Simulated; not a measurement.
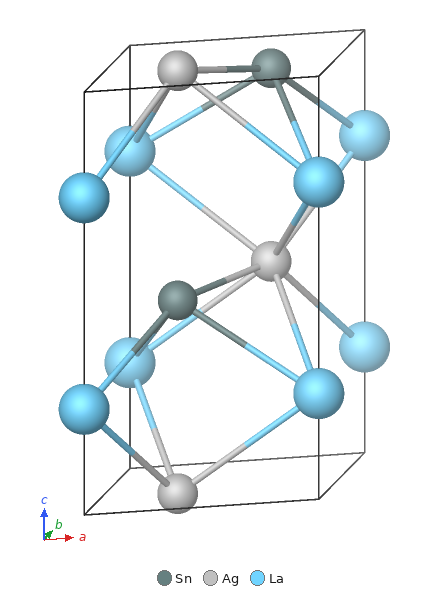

A ball-and-stick picture of a crystal structure, seen slightly off an axis. One simulation cell is outlined, and atoms on its boundary appear in each equivalent place.

```
CELL_PARAMETERS angstrom
2.39278 4.14442 0.00000
-2.39278 4.14442 0.00000
0.00000 0.00000 8.28989
ATOMIC_POSITIONS crystal
Sn 0.33330 0.33340 0.45820
Sn 0.66660 0.66670 0.95820
Ag 0.33330 0.33340 0.00140
Ag 0.66660 0.66670 0.50140
La 0.00000 0.00000 0.25000
La 0.00000 0.00000 0.75000
```

Results below were computed with an electronic-structure code, DFT, PAW plane waves, PBE; the settings were plane-wave cutoff 420 eV, a 6×6×3 sampling of the Brillouin zone, Fermi-Dirac smearing of 0.016 eV, no spin polarisation.

What charge does Bader's analysis assign to each element?

Answer. La +1.42 e; Ag -0.67 e; Sn -0.74 e.

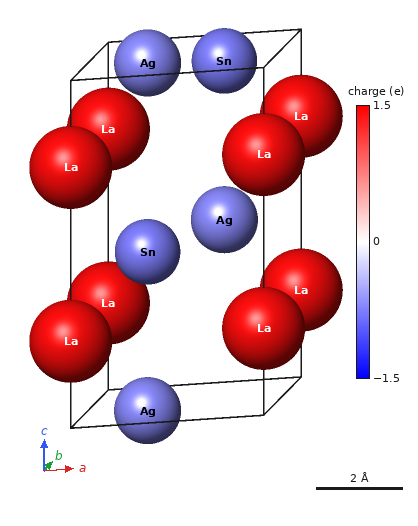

The atoms coloured by those charges.

The picture shows a generated cell, made by putting these elements into a known structure type (the compound may or may not exist in this form); the geometry isn't optimised. It went into a calculation with the program.

Run time: the run behind this (6 atoms in its input) took 51 s of wall time on one thread (processor not recorded). The program was a development build.
